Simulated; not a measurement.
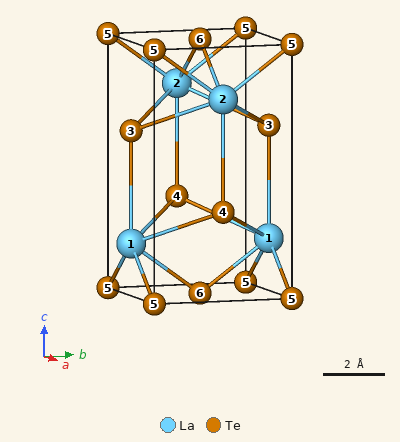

Fig. 1: The structure as given in the input (ball-and-stick view of the cell of the calculation, seen slightly off an axis; atoms are numbered from 1 in the order of the input).

## LaTe2: geometry relaxation (part 1 of 2)

System: LaTe2 (P4/nmm, 6 atoms in the cell).
Method: DFT PBEsol, scalar-relativistic, plane waves, PAW, no spin polarisation.

The structure was built on a prototype by a generator; it need not be a known phase. Figures and captions count atoms from 1; the log counts them from 0 in places.

The program's output:
```
Engine: dft, x86_64-unknown-linux-gnu
Pseudopotentials: kind: paw
Pseudopotential: La, paw, valence charge 11, recommended cutoff 420 eV (normal), La.paw
Pseudopotential: Te, paw, valence charge 16, recommended cutoff 420 eV (normal), Te.paw
Functional definition: PBEsol
  exchange = pbesol_x
  correlation = pbesol_c
Crystal: 6 atoms, lattice volume = 192.372 Å³
Basis set: ecut = 420 eV, 3709 PW (Γ), exchange–correlation on 64×64×120 points (8 copies of the dense FFT grid, shifted against one another)
Bands: 52, of which v1, the nominal top of the filled ones, is band 43 counted from 1 (42 counted from 0)
Symmetry: 16 space group operations
Space group: P4/nmm (ITA 129), of the structure as read, at distance tolerance 5.8e-5 Å
k-points: 18 of 64
Non-local potential: La, projectors of the file, l = 0: 3, l = 1: 2, l = 2: 2, l = 3: 3
Non-local potential: Te, projectors of the file, l = 0: 2, l = 1: 2, l = 2: 2, l = 3: 2
PAW form: soft (Blöchl's): semilocal exchange-correlation on the pseudo side does not see the compensation charge
PAW frozen core: La, regenerated for the run's functional, and the local potential with it (the file was generated under x = pbe(κ = 0.804, μ = 0.2195149727645171), c = pbe(β = 0.06672455060314922))
PAW frozen core: Te, regenerated for the run's functional, and the local potential with it (the file was generated under x = pbe(κ = 0.804, μ = 0.2195149727645171), c = pbe(β = 0.06672455060314922))
PAW one-centre angular grid: La, 590 points (default); XC on 64 Gauss nodes
PAW one-centre angular grid: Te, 590 points (default); XC on 64 Gauss nodes
Initial density: superposition of atomic densities (neutral atoms: chi_scale 0, normalization atom), corrected by the library's trained network
Initial wavefunctions: pseudopotential atomic-orbital guess
Functional: x = pbesol(κ = 0.804, μ = 0.12345679012345678), c = pbesol(β = 0.046)
SCF iter   1: F=—  HF=-39933.980216 eV  |F-HF|=—  |Δ(HF+E_count)|=         —  Δρ=4.75e-3  dr2=8.20e-2  ethr=1.77e-3  ⟨swp⟩=8.4  Hψ=3924  notcnv=0
preconditioner: auto → Kerker (q_TF=auto, 2.386 Å⁻¹)  [metal: Δε(μ)=0.094 eV  Ē_g=9.756 eV  σ=0.100 eV  W_gap=0.45  n_scr=46 (ndim 8)  ℏωp=17.4 eV  f_vac=0.008  D(μ)=4.27/eV (n_scr^D=36)]
SCF iter   2: F=—  HF=-39933.977253 eV  |F-HF|=—  |Δ(HF+E_count)|=   2.96e-3  Δρ=2.81e-3  dr2=3.22e-2  ethr=9.54e-5  ⟨swp⟩=2.0  Hψ=1312  notcnv=0  defer=1
SCF iter   3: F=—  HF=-39933.978446 eV  |F-HF|=—  |Δ(HF+E_count)|=   1.19e-3  Δρ=6.74e-4  dr2=2.55e-3  ethr=3.74e-5  ⟨swp⟩=2.7  Hψ=1494  notcnv=0  defer=1
SCF iter   4: F=—  HF=-39933.977851 eV  |F-HF|=—  |Δ(HF+E_count)|=   5.95e-4  Δρ=3.44e-4  dr2=1.15e-3  ethr=2.97e-6  ⟨swp⟩=2.7  Hψ=1621  notcnv=0  defer=1
SCF iter   5: F=—  HF=-39933.977714 eV  |F-HF|=—  |Δ(HF+E_count)|=   1.37e-4  Δρ=1.47e-4  dr2=9.97e-5  ethr=1.34e-6  ⟨swp⟩=2.4  Hψ=1161  notcnv=0  defer=1
SCF iter   6: F=—  HF=-39933.977715 eV  |F-HF|=—  |Δ(HF+E_count)|=   7.04e-7  Δρ=4.48e-5  dr2=9.07e-6  ethr=1.16e-7  ⟨swp⟩=2.1  Hψ=1176  notcnv=0  defer=3
SCF iter   7: F=—  HF=-39933.977715 eV  |F-HF|=—  |Δ(HF+E_count)|=   8.62e-7  Δρ=1.72e-5  dr2=1.40e-6  ethr=1.05e-8  ⟨swp⟩=2.4  Hψ=1222  notcnv=0  defer=3
SCF iter   8: F=-39933.977715 eV  HF=-39933.977716 eV  |F-HF|=3.55e-8  |Δ(HF+E_count)|=   5.23e-8  Δρ=6.22e-6  dr2=9.56e-8  ethr=1.16e-10  ⟨swp⟩=13.6  Hψ=5118  notcnv=0
SCF 1 converged in 8 iterations: F = -39933.977715 eV  dr2 = 9.56e-8
  greatest PAW one-centre occupation: 0.999 electrons in one spin orbital (limit 2), on the Te atom at site 5 (counted from 0), in its partial waves of l = 2
relax step   1: F+E_penalty+E_count = -39933.97771547 eV  Δ(F+E_penalty+E_count) = +0.000e0 eV  max|allowed force component| = 4.201e0 eV/Å  Δτ_max = 0.0000 Å  P = +4.914 GPa  Ω = 192.372 Å³  (8 SCF iters, dr2 threshold 1.00e-7 eV, accepted)
Crystal: 6 atoms, lattice volume = 196.638 Å³
Basis set: ecut = 420 eV, 3825 PW (Γ), exchange–correlation on 64×64×120 points (8 copies of the dense FFT grid, shifted against one another)
Initial density: handed on by an earlier stage of this run
Initial wavefunctions: those handed on with the density
iter 1 solved again at ethr=2.87e-3 eV; its pass at ethr=3.10e-3 eV (dr2=2.46e0 eV) is discarded
SCF iter   1: F=—  HF=-39935.678571 eV  |F-HF|=—  |Δ(HF+E_count)|=         —  Δρ=1.29e-2  dr2=2.48e0  ethr=2.87e-3  ⟨swp⟩=1.3  Hψ=5470  notcnv=0
preconditioner: auto → Kerker (q_TF=auto, 2.377 Å⁻¹)  [metal: Δε(μ)=0.011 eV  Ē_g=9.746 eV  σ=0.100 eV  W_gap=0.06  n_scr=46 (ndim 8)  ℏωp=17.2 eV  f_vac=0.003  D(μ)=6.33/eV (n_scr^D=46)]
SCF iter   2: F=—  HF=-39935.472862 eV  |F-HF|=—  |Δ(HF+E_count)|=   2.06e-1  Δρ=6.47e-3  dr2=8.03e-1  ethr=2.87e-3  ⟨swp⟩=4.5  Hψ=1353  notcnv=0  defer=5
SCF iter   3: F=—  HF=-39935.380057 eV  |F-HF|=—  |Δ(HF+E_count)|=   9.28e-2  Δρ=1.86e-3  dr2=5.22e-2  ethr=9.33e-4  ⟨swp⟩=3.7  Hψ=1347  notcnv=0  defer=37
SCF iter   4: F=—  HF=-39935.374958 eV  |F-HF|=—  |Δ(HF+E_count)|=   5.10e-3  Δρ=9.20e-4  dr2=5.23e-3  ethr=6.07e-5  ⟨swp⟩=2.5  Hψ=1121  notcnv=0  defer=43
SCF iter   5: F=—  HF=-39935.374137 eV  |F-HF|=—  |Δ(HF+E_count)|=   8.22e-4  Δρ=2.95e-4  dr2=8.51e-4  ethr=6.08e-6  ⟨swp⟩=2.2  Hψ=1222  notcnv=0  defer=43
SCF iter   6: F=—  HF=-39935.374127 eV  |F-HF|=—  |Δ(HF+E_count)|=   9.41e-6  Δρ=1.33e-4  dr2=8.42e-5  ethr=9.89e-7  ⟨swp⟩=2.2  Hψ=1115  notcnv=0  defer=43
SCF iter   7: F=—  HF=-39935.374150 eV  |F-HF|=—  |Δ(HF+E_count)|=   2.26e-5  Δρ=4.37e-5  dr2=5.95e-6  ethr=9.80e-8  ⟨swp⟩=2.2  Hψ=1356  notcnv=0  defer=46
SCF iter   8: F=—  HF=-39935.374152 eV  |F-HF|=—  |Δ(HF+E_count)|=   1.70e-6  Δρ=1.51e-5  dr2=6.36e-7  ethr=6.92e-9  ⟨swp⟩=2.0  Hψ=1660  notcnv=0  defer=46
SCF iter   9: F=-39935.374152 eV  HF=-39935.374152 eV  |F-HF|=2.30e-8  |Δ(HF+E_count)|=   1.16e-7  Δρ=4.79e-6  dr2=6.66e-8  ethr=6.98e-10  ⟨swp⟩=19.3  Hψ=5374  notcnv=0
SCF 2 converged in 9 iterations: F = -39935.374152 eV  dr2 = 6.66e-8
  greatest PAW one-centre occupation: 0.998 electrons in one spin orbital (limit 2), on the Te atom at site 5 (counted from 0), in its partial waves of l = 2
relax step   2: F+E_penalty+E_count = -39935.37415164 eV  Δ(F+E_penalty+E_count) = -1.396e0 eV  max|allowed force component| = 2.432e0 eV/Å  Δτ_max = 0.1964 Å  P = +0.013 GPa  Ω = 196.638 Å³  energy of the carried Pulay correction = -5.215e-4 eV  (9 SCF iters, dr2 threshold 6.00e-7 eV, accepted)
Crystal: 6 atoms, lattice volume = 193.394 Å³
Basis set: ecut = 420 eV, 3765 PW (Γ), exchange–correlation on 64×64×120 points (8 copies of the dense FFT grid, shifted against one another)
iter 1 solved again at ethr=2.43e-3 eV; its pass at ethr=3.10e-3 eV (dr2=2.09e0 eV) is discarded
SCF iter   1: F=—  HF=-39936.659115 eV  |F-HF|=—  |Δ(HF+E_count)|=         —  Δρ=1.19e-2  dr2=2.09e0  ethr=2.43e-3  ⟨swp⟩=1.0  Hψ=6149  notcnv=0
preconditioner: auto → Kerker (q_TF=auto, 2.384 Å⁻¹)  [metal: Δε(μ)=0.041 eV  Ē_g=9.673 eV  σ=0.100 eV  W_gap=0.22  n_scr=46 (ndim 8)  ℏωp=17.3 eV  f_vac=0.000  D(μ)=5.64/eV (n_scr^D=38)]
SCF iter   2: F=—  HF=-39936.477237 eV  |F-HF|=—  |Δ(HF+E_count)|=   1.82e-1  Δρ=7.50e-3  dr2=1.10e0  ethr=2.43e-3  ⟨swp⟩=2.9  Hψ=1051  notcnv=0  defer=2
preconditioner: auto → Resta (q_TF=auto, 2.384 Å⁻¹)  ε∞=4.2  [insulator: Δε(μ)=0.378 eV  Ē_g=9.684 eV  σ=0.100 eV  W_gap=0.61  n_scr=46 (ndim 8)  ℏωp=17.3 eV  f_vac=0.000  D(μ)=6.61/eV (n_scr^D=46)  ε∞_Penn≈4.2]
SCF iter   3: F=—  HF=-39936.316161 eV  |F-HF|=—  |Δ(HF+E_count)|=   1.61e-1  Δρ=4.18e-3  dr2=9.65e-2  ethr=1.28e-3  ⟨swp⟩=5.0  Hψ=1755  notcnv=0  defer=43
SCF iter   4: F=—  HF=-39936.305045 eV  |F-HF|=—  |Δ(HF+E_count)|=   1.11e-2  Δρ=7.22e-4  dr2=5.19e-3  ethr=1.12e-4  ⟨swp⟩=2.6  Hψ=1184  notcnv=0  defer=44
SCF iter   5: F=—  HF=-39936.304289 eV  |F-HF|=—  |Δ(HF+E_count)|=   7.56e-4  Δρ=2.52e-4  dr2=6.61e-4  ethr=6.04e-6  ⟨swp⟩=2.1  Hψ=1149  notcnv=0  defer=44
SCF iter   6: F=—  HF=-39936.304198 eV  |F-HF|=—  |Δ(HF+E_count)|=   9.03e-5  Δρ=8.09e-5  dr2=3.18e-5  ethr=7.68e-7  ⟨swp⟩=2.0  Hψ=1095  notcnv=0  defer=44
SCF iter   7: F=—  HF=-39936.304167 eV  |F-HF|=—  |Δ(HF+E_count)|=   3.08e-5  Δρ=2.46e-5  dr2=1.98e-6  ethr=3.70e-8  ⟨swp⟩=2.0  Hψ=1711  notcnv=0  defer=45
SCF iter   8: F=-39936.304168 eV  HF=-39936.304168 eV  |F-HF|=1.30e-7  |Δ(HF+E_count)|=   5.27e-7  Δρ=7.01e-6  dr2=2.25e-7  ethr=6.98e-10  ⟨swp⟩=20.5  Hψ=5619  notcnv=0
SCF 3 converged in 8 iterations: F = -39936.304168 eV  dr2 = 2.25e-7
relax step   3: F+E_penalty+E_count = -39936.30416785 eV  Δ(F+E_penalty+E_count) = -9.300e-1 eV  max|allowed force component| = 1.418e0 eV/Å  Δτ_max = 0.1950 Å  P = -1.607 GPa  Ω = 193.394 Å³  energy of the carried Pulay correction = -1.260e-4 eV  (8 SCF iters, dr2 threshold 6.00e-7 eV, accepted)
Crystal: 6 atoms, lattice volume = 186.019 Å³
Basis set: ecut = 420 eV, 3653 PW (Γ), exchange–correlation on 64×64×120 points (8 copies of the dense FFT grid, shifted against one another)
iter 1 solved again at ethr=1.43e-3 eV; its pass at ethr=3.10e-3 eV (dr2=1.23e0 eV) is discarded
SCF iter   1: F=—  HF=-39937.171646 eV  |F-HF|=—  |Δ(HF+E_count)|=         —  Δρ=9.40e-3  dr2=1.23e0  ethr=1.43e-3  ⟨swp⟩=1.0  Hψ=5930  notcnv=0
preconditioner: auto → Resta (q_TF=auto, 2.399 Å⁻¹)  ε∞=4.3  [insulator: Δε(μ)=0.224 eV  Ē_g=9.695 eV  σ=0.100 eV  W_gap=0.65  n_scr=38 (ndim 8)  ℏωp=17.6 eV  f_vac=0.000  D(μ)=1.67/eV (n_scr^D=2)  ε∞_Penn≈4.3]
SCF iter   2: F=—  HF=-39936.950776 eV  |F-HF|=—  |Δ(HF+E_count)|=   2.21e-1  Δρ=3.77e-3  dr2=9.27e-2  ethr=1.43e-3  ⟨swp⟩=5.5  Hψ=1980  notcnv=0  defer=15
SCF iter   3: F=—  HF=-39936.932823 eV  |F-HF|=—  |Δ(HF+E_count)|=   1.80e-2  Δρ=1.35e-3  dr2=3.40e-3  ethr=1.08e-4  ⟨swp⟩=3.2  Hψ=1615  notcnv=0  defer=36
SCF iter   4: F=—  HF=-39936.932080 eV  |F-HF|=—  |Δ(HF+E_count)|=   7.43e-4  Δρ=4.10e-4  dr2=4.64e-4  ethr=3.96e-6  ⟨swp⟩=2.2  Hψ=1386  notcnv=0  defer=37
SCF iter   5: F=—  HF=-39936.931980 eV  |F-HF|=—  |Δ(HF+E_count)|=   9.98e-5  Δρ=1.01e-4  dr2=2.31e-5  ethr=5.39e-7  ⟨swp⟩=2.0  Hψ=1562  notcnv=0  defer=36
SCF iter   6: F=—  HF=-39936.931981 eV  |F-HF|=—  |Δ(HF+E_count)|=   3.58e-7  Δρ=3.30e-5  dr2=2.63e-6  ethr=2.69e-8  ⟨swp⟩=2.0  Hψ=1507  notcnv=0  defer=36
SCF iter   7: F=-39936.931981 eV  HF=-39936.931981 eV  |F-HF|=3.15e-8  |Δ(HF+E_count)|=   5.62e-7  Δρ=6.56e-6  dr2=1.10e-7  ethr=6.98e-10  ⟨swp⟩=15.3  Hψ=5610  notcnv=0
SCF 4 converged in 7 iterations: F = -39936.931981 eV  dr2 = 1.10e-7
relax step   4: F+E_penalty+E_count = -39936.93198133 eV  Δ(F+E_penalty+E_count) = -6.278e-1 eV  max|allowed force component| = 1.250e-1 eV/Å  Δτ_max = 0.1949 Å  P = -0.693 GPa  Ω = 186.019 Å³  energy of the carried Pulay correction = +7.984e-4 eV  (7 SCF iters, dr2 threshold 6.00e-7 eV, accepted)
Crystal: 6 atoms, lattice volume = 185.931 Å³
Basis set: ecut = 420 eV, 3663 PW (Γ), exchange–correlation on 64×64×120 points (8 copies of the dense FFT grid, shifted against one another)
iter 1 solved again at ethr=8.83e-5 eV; its pass at ethr=3.10e-3 eV (dr2=7.59e-2 eV) is discarded
SCF iter   1: F=—  HF=-39937.081293 eV  |F-HF|=—  |Δ(HF+E_count)|=         —  Δρ=4.22e-3  dr2=7.64e-2  ethr=8.83e-5  ⟨swp⟩=1.9  Hψ=6175  notcnv=0
preconditioner: auto → Kerker (q_TF=auto, 2.399 Å⁻¹)  [metal: Δε(μ)=0.096 eV  Ē_g=9.803 eV  σ=0.100 eV  W_gap=0.48  n_scr=38 (ndim 8)  ℏωp=17.6 eV  f_vac=0.000  D(μ)=1.53/eV (n_scr^D=2)]
SCF iter   2: F=—  HF=-39937.066566 eV  |F-HF|=—  |Δ(HF+E_count)|=   1.47e-2  Δρ=2.42e-3  dr2=3.02e-2  ethr=8.83e-5  ⟨swp⟩=1.4  Hψ=1016  notcnv=0
preconditioner: auto → Resta (q_TF=auto, 2.399 Å⁻¹)  ε∞=4.2  [insulator: Δε(μ)=0.104 eV  Ē_g=9.800 eV  σ=0.100 eV  W_gap=0.52  n_scr=38 (ndim 8)  ℏωp=17.6 eV  f_vac=0.000  D(μ)=1.50/eV (n_scr^D=2)  ε∞_Penn≈4.2]
SCF iter   3: F=—  HF=-39937.059147 eV  |F-HF|=—  |Δ(HF+E_count)|=   7.42e-3  Δρ=3.81e-4  dr2=4.52e-4  ethr=3.51e-5  ⟨swp⟩=2.1  Hψ=1481  notcnv=0
SCF iter   4: F=—  HF=-39937.059020 eV  |F-HF|=—  |Δ(HF+E_count)|=   1.27e-4  Δρ=1.45e-4  dr2=7.83e-5  ethr=5.26e-7  ⟨swp⟩=2.0  Hψ=1706  notcnv=0
SCF iter   5: F=—  HF=-39937.059015 eV  |F-HF|=—  |Δ(HF+E_count)|=   5.67e-6  Δρ=3.55e-5  dr2=3.71e-6  ethr=9.10e-8  ⟨swp⟩=2.0  Hψ=1171  notcnv=0
SCF iter   6: F=-39937.059015 eV  HF=-39937.059016 eV  |F-HF|=2.49e-7  |Δ(HF+E_count)|=   8.60e-7  Δρ=1.15e-5  dr2=3.71e-7  ethr=6.98e-10  ⟨swp⟩=14.7  Hψ=5760  notcnv=0
the search or the solves at the SCF's close seem to have found levels that the self-consistency loop had missed (the run counts 1). By its estimate they hold under 1e-12 electrons; where the run keeps them, the occupations were computed again with them
SCF 5 converged in 6 iterations: F = -39937.059015 eV  dr2 = 3.71e-7
relax step   5: F+E_penalty+E_count = -39937.05901541 eV  Δ(F+E_penalty+E_count) = -1.270e-1 eV  max|allowed force component| = 3.241e-1 eV/Å  Δτ_max = 0.0880 Å  P = -0.629 GPa  Ω = 185.931 Å³  energy of the carried Pulay correction = +8.096e-4 eV  (6 SCF iters, dr2 threshold 6.00e-7 eV, accepted)
Crystal: 6 atoms, lattice volume = 183.943 Å³
Basis set: ecut = 420 eV, 3623 PW (Γ), exchange–correlation on 64×64×120 points (8 copies of the dense FFT grid, shifted against one another)
iter 1 solved again at ethr=2.71e-5 eV; its pass at ethr=3.10e-3 eV (dr2=2.33e-2 eV) is discarded
SCF iter   1: F=—  HF=-39937.090008 eV  |F-HF|=—  |Δ(HF+E_count)|=         —  Δρ=2.03e-3  dr2=2.40e-2  ethr=2.71e-5  ⟨swp⟩=2.1  Hψ=5135  notcnv=0
preconditioner: auto → Resta (q_TF=auto, 2.404 Å⁻¹)  ε∞=4.3  [insulator: Δε(μ)=0.218 eV  Ē_g=9.809 eV  σ=0.100 eV  W_gap=0.73  n_scr=38 (ndim 8)  ℏωp=17.7 eV  f_vac=0.000  D(μ)=1.81/eV (n_scr^D=2)  ε∞_Penn≈4.3]
SCF iter   2: F=—  HF=-39937.085245 eV  |F-HF|=—  |Δ(HF+E_count)|=   4.76e-3  Δρ=9.09e-4  dr2=1.96e-3  ethr=2.71e-5  ⟨swp⟩=2.8  Hψ=1319  notcnv=0
SCF iter   3: F=—  HF=-39937.084794 eV  |F-HF|=—  |Δ(HF+E_count)|=   4.52e-4  Δρ=3.63e-4  dr2=2.70e-4  ethr=2.28e-6  ⟨swp⟩=2.4  Hψ=1586  notcnv=0
SCF iter   4: F=—  HF=-39937.084678 eV  |F-HF|=—  |Δ(HF+E_count)|=   1.16e-4  Δρ=6.24e-5  dr2=9.44e-6  ethr=3.14e-7  ⟨swp⟩=2.1  Hψ=1385  notcnv=0
SCF iter   5: F=—  HF=-39937.084677 eV  |F-HF|=—  |Δ(HF+E_count)|=   7.84e-7  Δρ=2.04e-5  dr2=6.60e-7  ethr=1.10e-8  ⟨swp⟩=2.1  Hψ=1629  notcnv=0
SCF iter   6: F=-39937.084677 eV  HF=-39937.084677 eV  |F-HF|=4.68e-9  |Δ(HF+E_count)|=   7.69e-8  Δρ=4.94e-6  dr2=4.60e-8  ethr=6.98e-10  ⟨swp⟩=12.8  Hψ=5375  notcnv=0
SCF 6 converged in 6 iterations: F = -39937.084677 eV  dr2 = 4.60e-8
relax step   6: F+E_penalty+E_count = -39937.08467744 eV  Δ(F+E_penalty+E_count) = -2.566e-2 eV  max|allowed force component| = 9.918e-2 eV/Å  Δτ_max = 0.0546 Å  P = -0.109 GPa  Ω = 183.943 Å³  energy of the carried Pulay correction = +1.065e-3 eV  (6 SCF iters, dr2 threshold 6.00e-7 eV, accepted)
Crystal: 6 atoms, lattice volume = 183.573 Å³
Basis set: ecut = 420 eV, 3631 PW (Γ), exchange–correlation on 64×64×120 points (8 copies of the dense FFT grid, shifted against one another)
iter 1 solved again at ethr=5.10e-6 eV; its pass at ethr=3.10e-3 eV (dr2=4.39e-3 eV) is discarded
SCF iter   1: F=—  HF=-39937.087506 eV  |F-HF|=—  |Δ(HF+E_count)|=         —  Δρ=7.38e-4  dr2=5.13e-3  ethr=5.10e-6  ⟨swp⟩=2.6  Hψ=4545  notcnv=0
preconditioner: auto → Resta (q_TF=auto, 2.404 Å⁻¹)  ε∞=4.3  [insulator: Δε(μ)=0.275 eV  Ē_g=9.837 eV  σ=0.100 eV  W_gap=0.58  n_scr=38 (ndim 8)  ℏωp=17.8 eV  f_vac=0.000  D(μ)=1.74/eV (n_scr^D=2)  ε∞_Penn≈4.3]
SCF iter   2: F=—  HF=-39937.086586 eV  |F-HF|=—  |Δ(HF+E_count)|=   9.21e-4  Δρ=3.09e-4  dr2=3.72e-4  ethr=5.10e-6  ⟨swp⟩=2.0  Hψ=1289  notcnv=0
SCF iter   3: F=—  HF=-39937.086415 eV  |F-HF|=—  |Δ(HF+E_count)|=   1.71e-4  Δρ=1.05e-4  dr2=2.49e-5  ethr=4.33e-7  ⟨swp⟩=2.0  Hψ=1338  notcnv=0
SCF iter   4: F=—  HF=-39937.086407 eV  |F-HF|=—  |Δ(HF+E_count)|=   7.51e-6  Δρ=2.01e-5  dr2=1.09e-6  ethr=2.90e-8  ⟨swp⟩=2.0  Hψ=1692  notcnv=0
SCF iter   5: F=-39937.086407 eV  HF=-39937.086407 eV  |F-HF|=2.11e-8  |Δ(HF+E_count)|=   1.37e-7  Δρ=7.03e-6  dr2=1.16e-7  ethr=6.98e-10  ⟨swp⟩=12.3  Hψ=5565  notcnv=0
SCF 7 converged in 5 iterations: F = -39937.086407 eV  dr2 = 1.16e-7
relax step   7: F+E_penalty+E_count = -39937.08640708 eV  Δ(F+E_penalty+E_count) = -1.730e-3 eV  max|allowed force component| = 9.359e-3 eV/Å  Δτ_max = 0.0151 Å  P = +0.027 GPa  Ω = 183.573 Å³  energy of the carried Pulay correction = +1.113e-3 eV  (5 SCF iters, dr2 threshold 6.00e-7 eV, accepted)
Basis set: ecut = 420 eV, 3631 PW (Γ), exchange–correlation on 60×60×128 points (8 copies of the dense FFT grid, shifted against one another)
Initial wavefunctions: pseudopotential atomic-orbital guess (no wavefunctions were taken with the density)
iter 1 solved again at ethr=5.54e-7 eV; its pass at ethr=3.10e-3 eV (dr2=4.76e-4 eV) is discarded
SCF iter   1: F=—  HF=-39937.085733 eV  |F-HF|=—  |Δ(HF+E_count)|=         —  Δρ=2.39e-4  dr2=3.65e-6  ethr=5.54e-7  ⟨swp⟩=4.9  Hψ=6214  notcnv=0
preconditioner: auto → Resta (q_TF=auto, 2.404 Å⁻¹)  ε∞=4.3  [insulator: Δε(μ)=0.279 eV  Ē_g=9.840 eV  σ=0.100 eV  W_gap=0.64  n_scr=38 (ndim 8)  ℏωp=17.8 eV  f_vac=0.000  D(μ)=1.78/eV (n_scr^D=2)  ε∞_Penn≈4.3]
SCF iter   2: F=—  HF=-39937.085920 eV  |F-HF|=—  |Δ(HF+E_count)|=   1.88e-4  Δρ=1.21e-4  dr2=9.61e-7  ethr=4.25e-9  ⟨swp⟩=2.1  Hψ=1692  notcnv=0
SCF iter   3: F=—  HF=-39937.085986 eV  |F-HF|=—  |Δ(HF+E_count)|=   6.60e-5  Δρ=3.41e-6  dr2=1.44e-8  ethr=1.12e-9  ⟨swp⟩=2.5  Hψ=1474  notcnv=0
SCF iter   4: F=-39937.085986 eV  HF=-39937.085986 eV  |F-HF|=3.86e-10  |Δ(HF+E_count)|=   1.81e-8  Δρ=9.86e-7  dr2=1.36e-9  ethr=6.98e-12  ⟨swp⟩=9.3  Hψ=4188  notcnv=0
SCF 8 converged in 4 iterations: F = -39937.085986 eV  dr2 = 1.36e-9
relax step   8: F+E_penalty+E_count = -39937.08598638 eV  Δ(F+E_penalty+E_count) = +4.207e-4 eV  max|allowed force component| = 9.380e-3 eV/Å  Δτ_max = 0.0000 Å  P = +0.028 GPa  Ω = 183.573 Å³  stress off target by 4.17e-2 GPa  SCF on the basis re-selected at this cell (its energy is not comparable with the rows above)  (4 SCF iters)
```

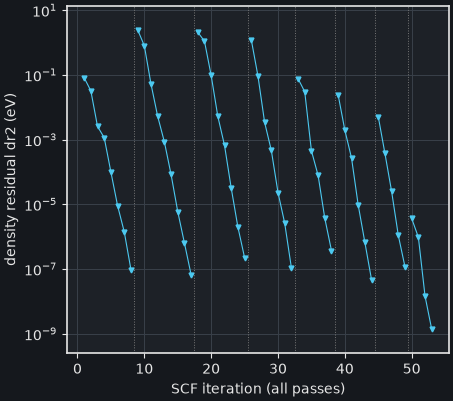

Fig. 2: Convergence of the self-consistent field: density residual dr2 against the SCF iteration. The dotted lines part the SCF passes of the relaxation: geometry steps, rejected trials and re-solves on a re-selected basis. The 8 passes take 4 to 9 iterations each, 53 in all.

Cost: the PBEsol cell relaxation behind this (6 atoms in its input) needed 13 s of wall time on 8 threads of Intel Xeon Platinum 8488C (Sapphire Rapids), with a peak memory of 0.91 GiB. Launch command: `dft run input.yaml --threads 8 --pin off --max-ram 14336MiB --backend cpu --events-out ev --progress --plain --runs-dir out`. The host was shared, and the program was a development build.
